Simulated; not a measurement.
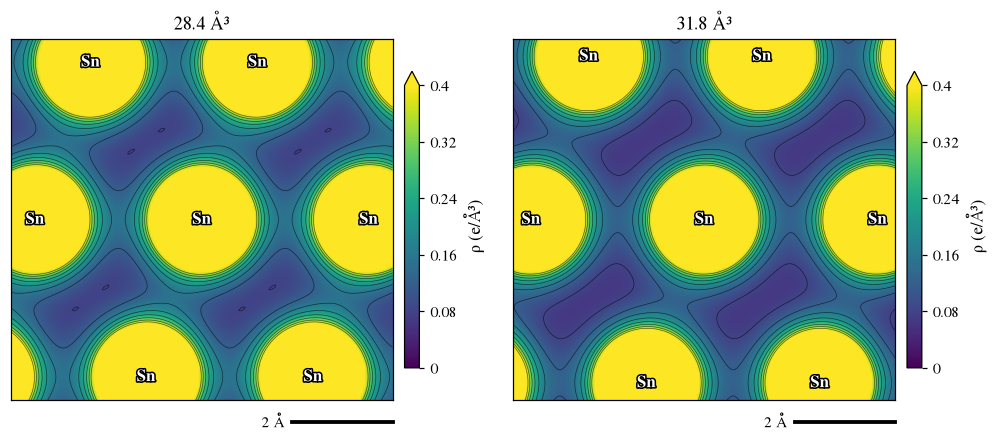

Sn. The valence pseudo-density of cells scaled evenly to different volumes (given per atom above each panel), on the (11̄0) plane of each (indices in the axes of the cell below), at one length scale and on one colour scale.

A generated structure, not necessarily the stable one.

These are results of DFT, RPBE, plane waves (420 eV) with PAW, scalar-relativistic, not measurements.

Core electrons are frozen (PAW), and the valence fields are smoothed inside the atomic spheres.

The largest cell:

```cif
data_structure
_symmetry_space_group_name_H-M 'P 1'
_symmetry_Int_Tables_number 1
_cell_length_a 3.4576
_cell_length_b 3.4576
_cell_length_c 3.4576
_cell_angle_alpha 109.471
_cell_angle_beta 109.471
_cell_angle_gamma 109.471
_cell_volume 31.82
loop_
_atom_site_label
_atom_site_type_symbol
_atom_site_fract_x
_atom_site_fract_y
_atom_site_fract_z
_atom_site_occupancy
Sn1 Sn 0.00000 0.00000 0.00000 1
```

| volume (Å³/atom) | Sn–Sn contact in the plane (Å) | ρ at its midpoint (e/Å³) | 
| --- | --- | --- |
| 28.41 | 3.329 | 0.152 | 
| 30.68 | 3.416 | ? | 
| 31.82 | 3.458 | 0.126 | 

Estimate the missing row, and compare with the calculation.

Answer. Over the known rows ln ρ falls by 1.45 per Å of Sn–Sn distance (the line through the two), which gives 0.134 e/Å³ at 3.416 Å; the calculation gives 0.134 e/Å³.

Run times: 3 timed runs behind this took 2.3 to 3.8 s of wall time each, on 2 threads of Intel Xeon Platinum 8175M (Skylake/Cascade Lake). The hosts were shared, and the program was a development build.
